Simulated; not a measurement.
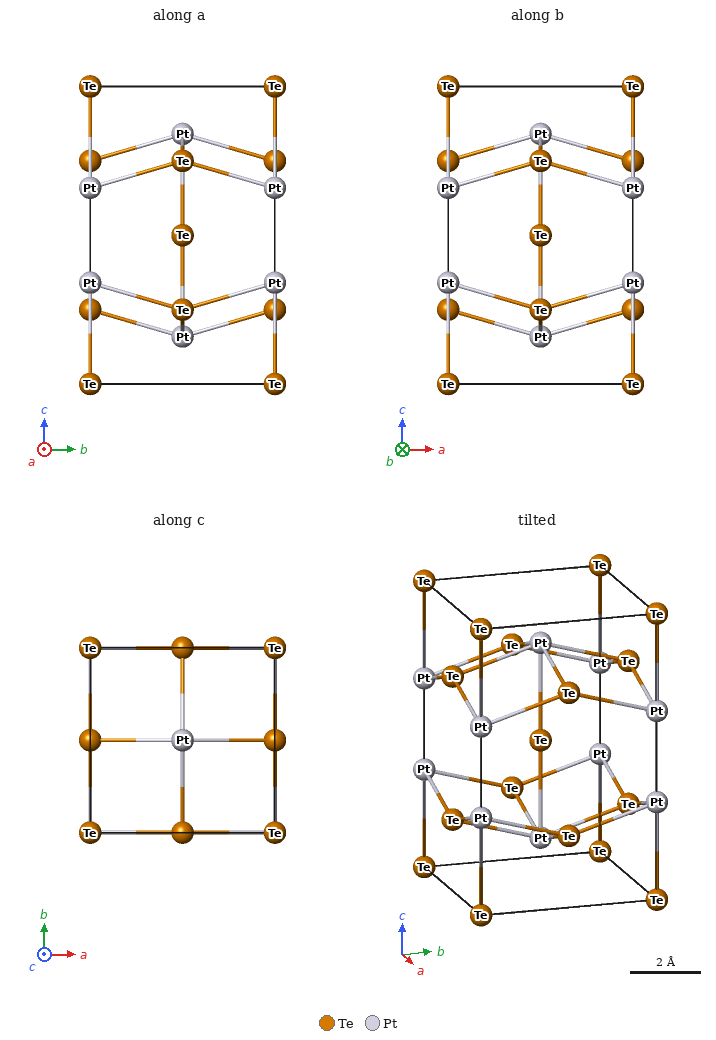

Ball-and-stick representation of a periodic structure, projected along the a axis, along the b axis, along the c axis and slightly off an axis. Lines trace the edges of the conventional unit cell.

Lattice parameters: a = 5.3027 Å, b = 5.3027 Å, c = 8.5399 Å, α = 90.000°, β = 90.000°, γ = 90.000°.

Question: Put the structure into a CIF with its space group and independent sites, with free fractional coordinates to two decimals.

Answer:
```cif
data_structure
_symmetry_space_group_name_H-M 'I 4/m m m'
_symmetry_Int_Tables_number 139
_cell_length_a 5.3027
_cell_length_b 5.3027
_cell_length_c 8.5399
_cell_angle_alpha 90.000
_cell_angle_beta 90.000
_cell_angle_gamma 90.000
_cell_volume 240.13
loop_
_atom_site_label
_atom_site_type_symbol
_atom_site_symmetry_multiplicity
_atom_site_Wyckoff_symbol
_atom_site_fract_x
_atom_site_fract_y
_atom_site_fract_z
_atom_site_occupancy
Te1 Te 4 d 0.00 0.50 0.25 1
Te2 Te 2 a 0.00 0.00 0.00 1
Pt1 Pt 4 e 0.50 0.50 0.16 1
```

It goes back to a random cell made by a generator, so it need not be a real form of the compound. The geometry is the end of a relaxation with the program, DFT PBE, scalar-relativistic, plane waves, PAW.

Run time: the PBE cell relaxation behind this (5 atoms in its input) took 9 min of wall time on one thread of Intel Xeon at 2.5 GHz (Skylake/Cascade Lake), with a peak memory of 0.72 GiB. Launch command: `dft run input.yaml --threads 1 --pin off --max-ram 2560MiB --backend cpu --events-out ev --progress --plain --runs-dir out`. The host was shared, and the program was a development build.
